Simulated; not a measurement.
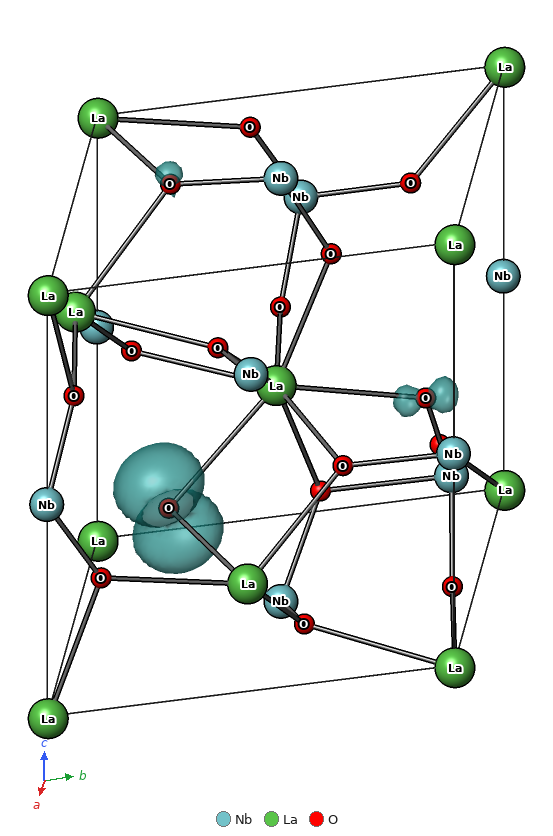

Figure. LaNbO4 (cell charge +1, with a compensating background) (cell with a defect). Isosurface of the magnetisation density (up minus down) at +0.05 e/Å³ (teal), seen at an oblique angle. Sticks mark near contacts.

Hubbard U of 5.5 eV on O p only; spin-polarised.

Method: DFT PBE+U, scalar-relativistic, plane waves, PAW.

The density is the valence pseudo-density of a PAW calculation; it isn't the true density close to the nuclei.

```
CELL_PARAMETERS angstrom
2.73425 -2.73425 -5.87673
2.73425 -2.73425 5.87673
-5.46850 -5.46850 0.00000
ATOMIC_POSITIONS crystal
Nb 0.47870 0.93000 0.23806
Nb 0.00289 0.50135 0.74919
Nb 0.99822 0.99847 0.50015
Nb 0.49348 0.51251 0.99759
La 0.99311 0.49173 0.25088
La 0.50182 0.00827 0.74567
La 0.49733 0.50155 0.51059
La 0.00228 0.00262 0.99512
O 0.60073 0.24988 0.29451
O 0.11352 0.78491 0.79448
O 0.20328 0.86810 0.20369
O 0.71666 0.38487 0.70614
O 0.96423 0.12796 0.29702
O 0.46195 0.63227 0.79178
O 0.39103 0.59717 0.20570
O 0.87548 0.05050 0.69947
O 0.87973 0.71235 0.45644
O 0.38772 0.22778 0.97375
O 0.77174 0.60429 0.04989
O 0.28209 0.11914 0.54843
O 0.54878 0.87539 0.45801
O 0.06020 0.38391 0.95221
O 0.62957 0.95080 0.03676
O 0.13068 0.46678 0.54664
```

Describe the spin distribution.

The largest spin moments sit on O: +0.8 μB in one cell of 24 atoms: a single local moment. The cell of the calculation (24 atoms) carries 1.0 μB of net spin moment.

The PBE+U relaxation behind this (24 atoms in its input) needed 2 min (wall time) on 8 threads of Arm Neoverse V2, with a peak memory of 2.2 GiB. Launch command: `dft run input.yaml --threads 8 --pin off --max-ram 14336MiB --backend cpu --events-out ev --progress --plain --runs-dir out`. The host was shared, and the program was a development build.
